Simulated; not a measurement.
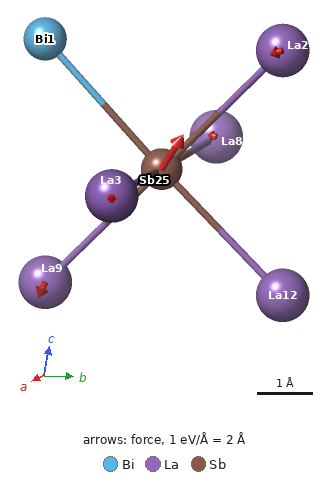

Starting geometry of a defect cell of composition La₁₅BiSb₁₆ with the computed forces as red arrows. Style: ball-and-stick. Shown: the atoms within 4.2 Å of the atom that moves most (axes of the conventional cell (2 times the calculation's cell)), slightly off an axis. Lengths and directions refer to the drawn axes.

All numbers below come from DFT PBEsol, scalar-relativistic, plane waves, PAW.

The input:
```yaml
crystal:
  lattice:
    - [6.4519410158, 6.4519410158, 6.4519410158]
    - [-6.4519410158, 6.4519410158, -6.4519410158]
    - [-6.4519410158, -6.4519410158, 6.4519410158]
  atoms:
    - { symbol: Bi, position: [0.5024869995, -0.0002884421, 3.67814e-05] }
    - { symbol: La, position: [0.5, 0.75, 0.25] }
    - { symbol: La, position: [0.75, 0.75, 0.0] }
    - { symbol: La, position: [0.5, 0.5, 0.5] }
    - { symbol: La, position: [0.75, 0.5, 0.25] }
    - { symbol: La, position: [0.0, 0.5, 0.0] }
    - { symbol: La, position: [0.5, 0.25, 0.75] }
    - { symbol: La, position: [0.75, 0.25, 0.5] }
    - { symbol: La, position: [0.0, 0.25, 0.25] }
    - { symbol: La, position: [0.25, 0.25, 0.0] }
    - { symbol: La, position: [0.75, 0.0, 0.75] }
    - { symbol: La, position: [0.0, 0.0, 0.5] }
    - { symbol: La, position: [0.25, 0.0, 0.25] }
    - { symbol: La, position: [0.0, 0.75, 0.75] }
    - { symbol: La, position: [0.25, 0.75, 0.5] }
    - { symbol: La, position: [0.25, 0.5, 0.75] }
    - { symbol: Sb, position: [0.2532922301, 0.7552393908, 0.0015459253] }
    - { symbol: Sb, position: [0.25, 0.5, 0.25] }
    - { symbol: Sb, position: [0.5, 0.5, 0.0] }
    - { symbol: Sb, position: [0.25, 0.25, 0.5] }
    - { symbol: Sb, position: [0.4952890501, 0.2492191589, 0.2466588426] }
    - { symbol: Sb, position: [0.755156423, 0.2497338859, 0.0025226119] }
    - { symbol: Sb, position: [0.2448729053, -0.0040978288, 0.7515002922] }
    - { symbol: Sb, position: [0.5, 0.0, 0.5] }
    - { symbol: Sb, position: [0.7561431528, 0.0070821926, 0.2515852739] }
    - { symbol: Sb, position: [0.0, 0.0, 0.0] }
    - { symbol: Sb, position: [0.4991322411, 0.7477121001, 0.7504622449] }
    - { symbol: Sb, position: [0.75, 0.75, 0.5] }
    - { symbol: Sb, position: [0.0, 0.75, 0.25] }
    - { symbol: Sb, position: [0.75, 0.5, 0.75] }
    - { symbol: Sb, position: [0.0, 0.5, 0.5] }
    - { symbol: Sb, position: [0.0, 0.25, 0.75] }
basis:
  ecutwfc: 420
  xc_grid: 2
kpoints:
  mp_grid: { grid: [2, 2, 2], shift: [0.5, 0.5, 0.5] }
hamiltonian:
  xc: pbesol
scf:
  occupations: { method: gaussian, width: 0.05 }
output:
  forces: true
  stress: false
  eigenvalues: true
relax:
  adjacent_minimum: "off"
  f_tol: 0.03
  max_steps: 40
```

Launched with:
```bash
dft run input.yaml --threads 8 --pin off --max-ram 14336MiB --backend cpu --events-out ev --progress --plain --runs-dir out
```

> Is this structure relaxed? If not, where do the atoms go?

It isn't relaxed: the largest force vector, on Sb25, is 0.42 eV/Å. The atoms end up moving mostly along the starting forces (cosine between the two patterns 0.86). The energy falls by 52.5 meV per cell of the calculation in 2 accepted moves (3 points after the start). Largest force component: 0.41 eV/Å at the start, 0.013 eV/Å at the end. 1 step only repeated the SCF at the same geometry. Sb25 moves most: 0.080 Å along [2 1 3]. Largest moves by element: Sb 0.080 Å, Bi 0.016 Å, La 0.009 Å. The cell stays as it was. Some distances before and after: La2–Sb25 3.301 → 3.223 Å, La9–Sb25 3.151 → 3.227 Å, La12–Sb25 3.223 → 3.242 Å, La3–Sb25 3.243 → 3.227 Å. Bond angles that change, for instance: Bi1–Sb25–La12 177.4° → 179.7°, La3–Sb25–La8 177.3° → 179.5°.

The PBEsol relaxation behind this (32 atoms in its input) took 3.8 min on 8 threads of Intel Xeon at 2.5 GHz (Skylake/Cascade Lake), with a peak memory of 5.1 GiB. The host was shared, so the time is rough. The program was a development build.
